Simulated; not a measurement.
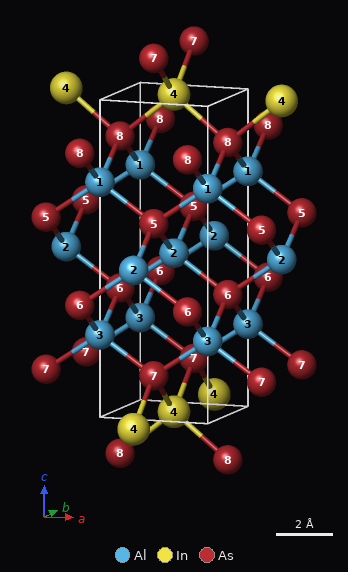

Solid Al3InAs4 (a generated structure, set up in P-4m2), before the relaxation. Style: ball-and-stick. Shown: the cell of the calculation, slightly off an axis.

Method: DFT PBE, scalar-relativistic, plane waves, PAW.

Input
```yaml
crystal:
  lattice:
    - [4.1423647186, 0.0, 0.0]
    - [0.0, 4.1423647186, 0.0]
    - [0.0, 0.0, 11.5792581871]
  atoms:
    - { symbol: Al, position: [0.0, 0.0, 0.7406687396] }
    - { symbol: Al, position: [0.5, 0.5, 0.5] }
    - { symbol: Al, position: [0.0, 0.0, 0.2593312604] }
    - { symbol: In, position: [0.5, 0.5, 0.0] }
    - { symbol: As, position: [0.5, 0.0, 0.6203206934] }
    - { symbol: As, position: [0.0, 0.5, 0.3796793066] }
    - { symbol: As, position: [0.5, 0.0, 0.1410690049] }
    - { symbol: As, position: [0.0, 0.5, 0.8589309951] }
basis:
  ecutwfc: 420
kpoints:
  mp_grid: { grid: [8, 8, 4] }
hamiltonian:
  xc: pbe
scf:
  occupations: { method: gaussian, width: 0.02 }
output:
  forces: true
  stress: true
  eigenvalues: true
  write_density: true
  write_potential: true
  elf: true
  volumetric_format: npy
relax:
  adjacent_minimum: "off"
  f_tol: 0.01
  max_steps: 80
  cell: { stress_tol: 0.05 }
```

Launched with:
```bash
dft run input.yaml --threads 1 --pin off --max-ram 2560MiB --backend cpu --events-out ev --progress --plain --runs-dir out
```

What does the optimiser find from here?

Answer. The energy falls by 0.5 meV per atom in 2 accepted moves (3 points after the start). Largest force component: 0.018 eV/Å at the start, 0.0011 eV/Å at the end. The pressure goes from 0.08 to 0.00 GPa. At 1 point the geometry stayed and the basis and grid were re-selected for the new cell (energy shift of less than 0.05 meV per atom at most each time). The largest moves relative to the cell, 0.004 Å, are those of As7 and As8. As7 goes along −c. Largest moves by element: As 0.004 Å, Al 0.002 Å. In stays in place. The volume changes by +0.1 %, with a = b 4.142 → 4.125 Å (−0.4 %), c 11.579 → 11.693 Å (+1.0 %). The space group stays P-4m2 (No. 115).

History of the run:

| step | E − E(0), meV/atom | largest force component, eV/Å | pressure, GPa | volume, Å³/atom | note |
| --- | --- | --- | --- | --- | --- |
| 0 | 0.00 | 0.0180 | 0.08 | 24.836 |  |
| 1 | -0.48 | 0.0013 | -0.01 | 24.876 |  |
| 2 | -0.49 | 0.0011 | 0.00 | 24.873 |  |
| 3 | -0.50 | 0.0011 | 0.00 | 24.873 | same geometry, new basis |

Final geometry:

```
Al In As
1.0
     4.12522    0.00000    0.00000
     0.00000    4.12522    0.00000
     0.00000    0.00000   11.69310
Al In As
3 1 4
Direct
  0.00000 0.00000 0.74083
  0.50000 0.50000 0.50000
  0.00000 0.00000 0.25917
  0.50000 0.50000 0.00000
  0.50000 0.00000 0.62038
  0.00000 0.50000 0.37962
  0.50000 0.00000 0.14072
  0.00000 0.50000 0.85928
```

The end point in the same view:

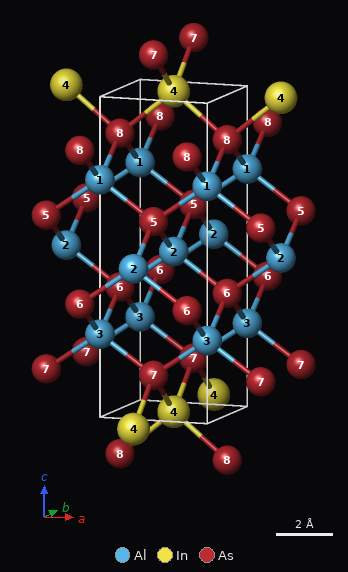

The PBE cell relaxation behind this (8 atoms in its input) needed 2.6 min of wall time on one thread of Intel Xeon Platinum 8259CL (Skylake/Cascade Lake), with a peak memory of 0.68 GiB. The host was shared, so the time is rough. The program was a development build.
